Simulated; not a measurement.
System: Sb2Au, space group Fm-3m (No. 225), 3 atoms in the cell, a structure borrowed from another compound.

```cif
data_structure
_symmetry_space_group_name_H-M 'P 1'
_symmetry_Int_Tables_number 1
_cell_length_a 4.7613
_cell_length_b 4.7613
_cell_length_c 4.7613
_cell_angle_alpha 60.000
_cell_angle_beta 60.000
_cell_angle_gamma 60.000
_cell_volume 76.32
loop_
_atom_site_label
_atom_site_type_symbol
_atom_site_fract_x
_atom_site_fract_y
_atom_site_fract_z
_atom_site_occupancy
Au1 Au 0.00000 0.00000 0.00000 1
Sb1 Sb 0.25000 0.25000 0.25000 1
Sb2 Sb 0.75000 0.75000 0.75000 1
```

DFT with r2SCAN, PAW plane waves, no spin polarisation, 9×9×9 k mesh, 500 eV cutoff, Fermi-Dirac smearing of 0.1 eV.

Predict the main features of the band structure and density of states. The path is Γ–X–U–K–Γ–L–W–X.

A metal: bands cross the Fermi level along this path. Bands cross the Fermi level on Γ–X, U–K, K–Γ, Γ–L and W–X, and not on X–U and L–W. At K the nearest levels lie 2.46 eV below and 1.72 eV above the Fermi level. The density of states at the Fermi level is about 1.1 per eV and cell (mean within 0.25 eV), or 0.37 per atom.

The structure was built from a prototype or by substitution, so it need not be a known phase. Spin-orbit coupling is left out, which matters for Au.

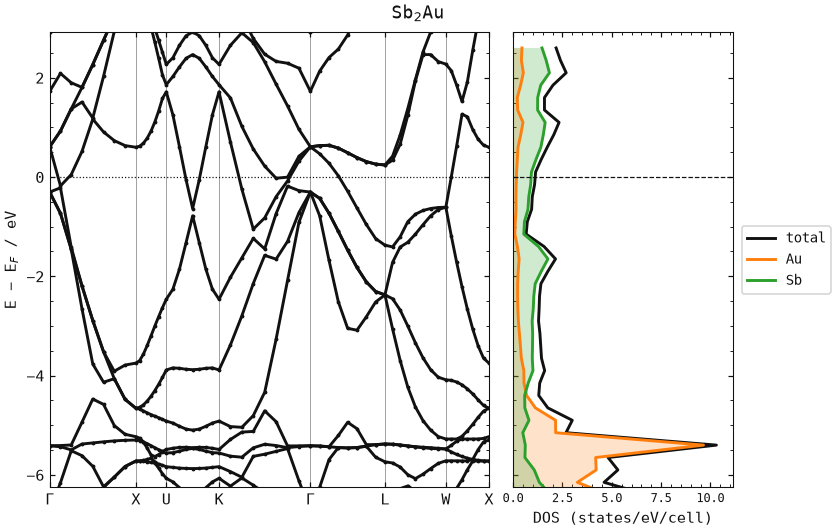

Band structure and density of states. Energies are counted from the Fermi level. The path runs straight from each named point to the next. The partial curves are projected on Löwdin-orthogonalised atomic shells.

The run behind this (3 atoms in its input) needed 35 s on one thread (processor not recorded). The program was a development build.
